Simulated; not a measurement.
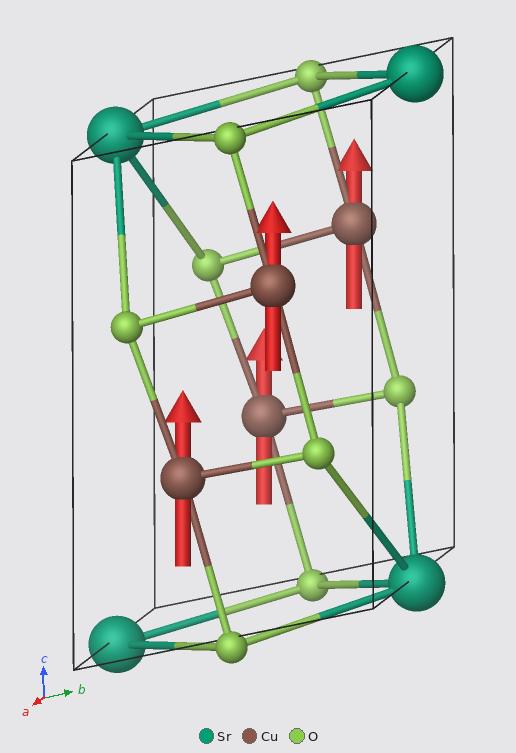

Ball-and-stick representation of a periodic structure, projected slightly off an axis. The wireframe shows the cell (the run's own, in a reduced setting). Arrows are the site magnetic moments above 0.25 μB (those induced on non-metal atoms are left out); longer means larger, and red and blue are up and down (without spin-orbit coupling the axis itself is arbitrary).

This is a metastable state, 1 meV/atom above the lowest found for SrCu$_{2}$O$_{3}$. The calculation used DFT, PAW plane waves, r2SCAN+U, with 500 eV cutoff, k-points about 0.36 Å⁻¹ apart, Fermi-Dirac smearing of 0.1 eV, U_eff = 4.38 eV on Cu d, collinear spins.

What do the arrows say about the order?

Answer. Ferromagnetic (within this cell). Site moments: 2 Cu +0.3 to +0.4 μB. The net spin moment of the whole cell is 1.2 μB, including what lies between the atoms and on sites without an arrow.

About the cell: it is a known structure type with the cell strained and the atoms shaken on purpose, and it is unrelaxed. The program was used for an electronic-structure calculation on it.

At this level of theory the cell isn't at rest (force components up to 2.3 eV/Å), so its distances can differ from those at equilibrium, the more so the softer the solid, and its magnetic state may change on relaxation.

The run behind this (6 atoms in its input) took 52 s of wall time on one thread (processor not recorded). The program was a development build.
